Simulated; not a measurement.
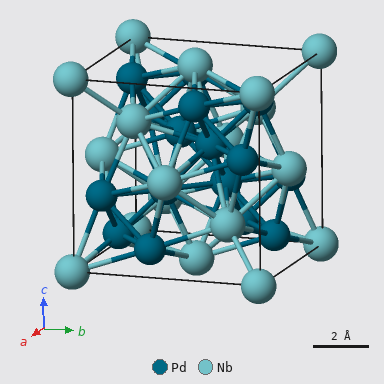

The crystal in a ball-and-stick representation, seen slightly off an axis. The frame is the drawn cell (a repeat of the simulation cell); atoms at its boundary are shown with their periodic copies. Cell: a = 7.20 Å, b = 7.26 Å, c = 7.24 Å, α = 89.42°, β = 88.62°, γ = 87.51°.

The structure is a generated cell, made by substituting some atoms of a known structure, with the atoms shaken; no relaxation was done. It was run through an electronic-structure code as a DFT input.

> Caption:

The formula is NbPd2. The space group is P1: only translations remain. It is a distorted form of a face-centred cubic structure, space group Fd-3m (No. 227) within 0.45 Å: cubic Laves phase (C15, MgCu₂ type). Cell content 8 Nb, 16 Pd; Z = 8.

Method used: DFT, PAW plane waves, PBE+U, spin-orbit. It ran with plane waves to 420 eV, k-points about 0.38 Å⁻¹ apart, Gaussian smearing of 0.23 eV, U_eff = 0.74 eV on Nb d, spinor wavefunctions.

> Which atoms carry magnetic moments in this run, and how do they order?

The state reached is ferromagnetic. Sizes: Nb 0.4 to 0.5 μB; net moment 1.7 μB in the run's cell of 6 atoms.

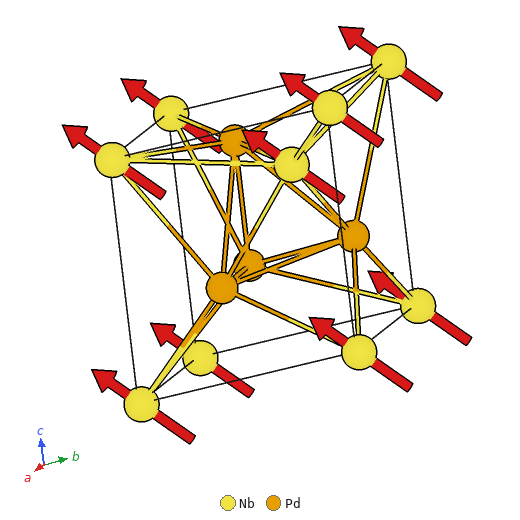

Site moments above 0.25 μB as arrows, small induced ones on non-metal atoms left out (red along the largest or up, blue against, purple across). The run's cell of 6 atoms is drawn in a reduced setting, so axes and origin can differ from the first picture.

> What is the electronic character?

No gap: in this calculation bands cross the Fermi level.

> What are the atomic charges by Bader's partition?

Nb +1.01 e; Pd -0.54 to -0.47 e.

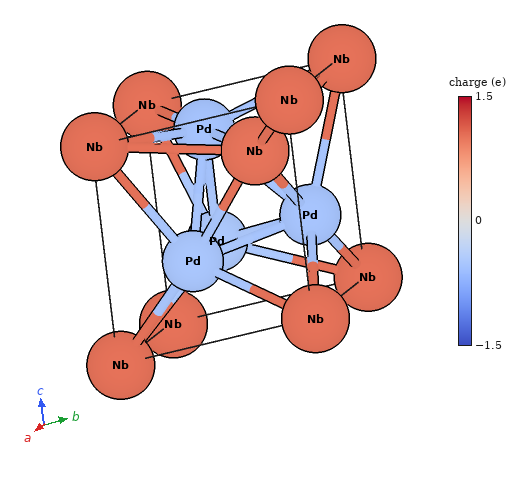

The atoms coloured by those charges. The run's cell of 6 atoms is drawn in a reduced setting, so axes and origin can differ from the first picture.

> Has the structure come to rest?

No. The largest force is 2.83 eV/Å, on Pd. The pressure is 12.1 GPa, so the cell would expand.

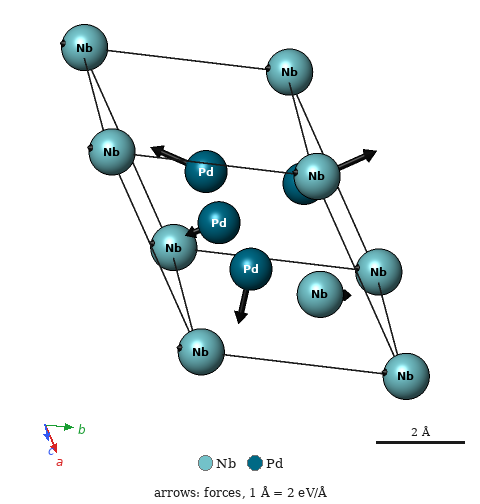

The forces as arrows. The run's cell of 6 atoms is drawn in a reduced setting, so axes and origin can differ from the first picture.

The run behind this (6 atoms in its input) took 3.5 min (wall time) on 2 threads (processor not recorded). The program was a development build.
